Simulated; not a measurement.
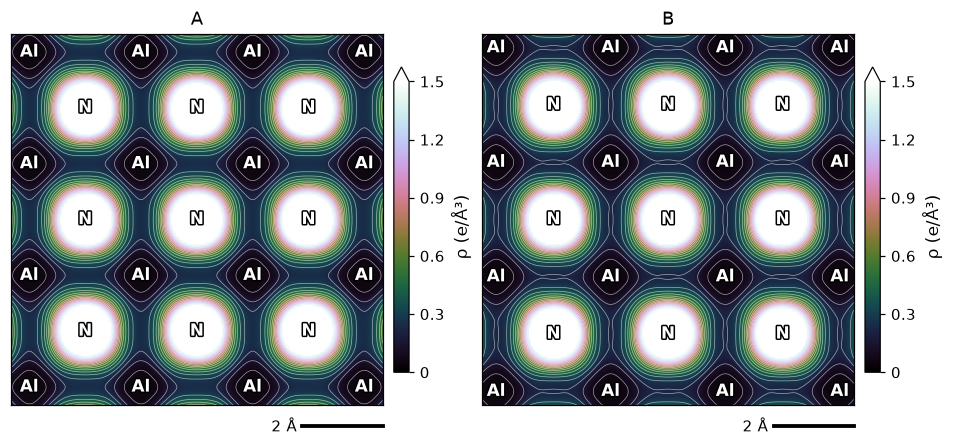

AlN. The valence electron density of two cells that differ in size, on the (011) plane of each (indices in the axes of the calculation cell), at one length scale and on one colour scale; one has 7.6 and the other 8.2 Å³ an atom.

Method: DFT, PBE, plane waves, PAW.

The larger cell:

```
Al N
1.0
     0.00000    2.01887    2.01887
     2.01887    0.00000    2.01887
     2.01887    2.01887    0.00000
Al N
1 1
Direct
  0.00000 0.00000 0.00000
  0.50000 0.50000 0.50000
```

The smaller cell: a = 2.784 Å, b = 2.784 Å, c = 2.784 Å, α = 60.00°, β = 60.00°, γ = 60.00°.

Which panel shows the smaller cell, and what does the compression change?

Panel A is the smaller cell, by 7 % in volume. From the larger cell to the smaller, Al–N goes from 2.02 to 1.97 Å, and the density at its midpoint from 0.53 to 0.58 e/Å³; the pressure goes from 6 to 31 GPa; the Kohn–Sham gap goes from 4.7 eV to 5.1 eV.

Of two timed runs behind this (PBE single point; inputs of 2 atoms), the shorter needed 0.46 s of wall time and the longer 0.58 s, on 4 threads of Arm Neoverse V1. The hosts were shared, and the program was a development build.
